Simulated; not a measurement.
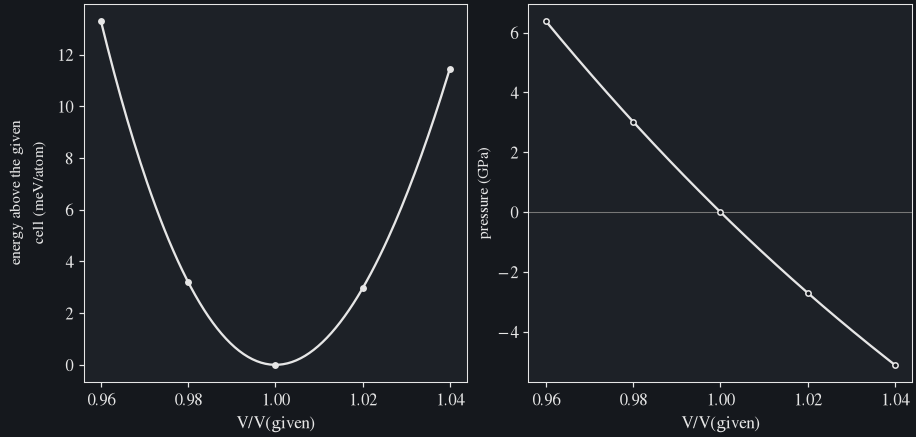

Plotted: energy above the given cell and pressure against V/V(given) for ZrS, space group Fm-3m (No. 225) (cell built by us, not taken from a database).

Structure:
```
CELL_PARAMETERS angstrom
0.00000 2.58674 2.58674
2.58674 0.00000 2.58674
2.58674 2.58674 0.00000
ATOMIC_POSITIONS crystal
Zr 0.50000 0.50000 0.50000
S 0.00000 0.00000 0.00000
```

Method: plane-wave density functional theory, PAW datasets, Gaussian smearing 0.05 eV: equation of state, the given zero-pressure cell scaled in volume with shape and atoms relaxed (as far as symmetry leaves them free). Level: revPBE with D4, no spin polarisation. The state reached is without moments.

- exact exchange fraction: 0
- fraction rule: fixed
- exchange screening: 0 1/Å
- wave cutoff: 420 eV
- k mesh: 8×8×8

V(given) is 17.31 Å³/atom.

Question: Where does the curve of the energy above the given cell have its lowest point?

Answer: The lowest computed point is at V/V(given) 1.00 (0.00 meV/atom).

Question: What does the pressure do across the range?

Answer: It falls from 6.38 GPa at V/V(given) 0.96 to −5.11 GPa at 1.04, and changes sign near 1.00.

The computed values:

```json
{"V/V(given)": "0.96", "energy above the given cell (meV/atom)": "13.29", "pressure (GPa)": "6.38"}
{"V/V(given)": "0.98", "energy above the given cell (meV/atom)": "3.20", "pressure (GPa)": "3.02"}
{"V/V(given)": "1.00", "energy above the given cell (meV/atom)": "0.00", "pressure (GPa)": "0.00"}
{"V/V(given)": "1.02", "energy above the given cell (meV/atom)": "2.96", "pressure (GPa)": "-2.70"}
{"V/V(given)": "1.04", "energy above the given cell (meV/atom)": "11.45", "pressure (GPa)": "-5.11"}
```

Cost: 5 of the runs behind this (inputs of 2 atoms) took 0.49 to 0.55 s of wall time each (median 0.5 s), on 4 threads of Arm Neoverse V2. Launch command: `dft run input.yaml --threads 4 --pin off --max-ram 8192MiB --backend cpu --events-out ev --progress --plain --runs-dir out`. The hosts were shared, and the program was a development build.
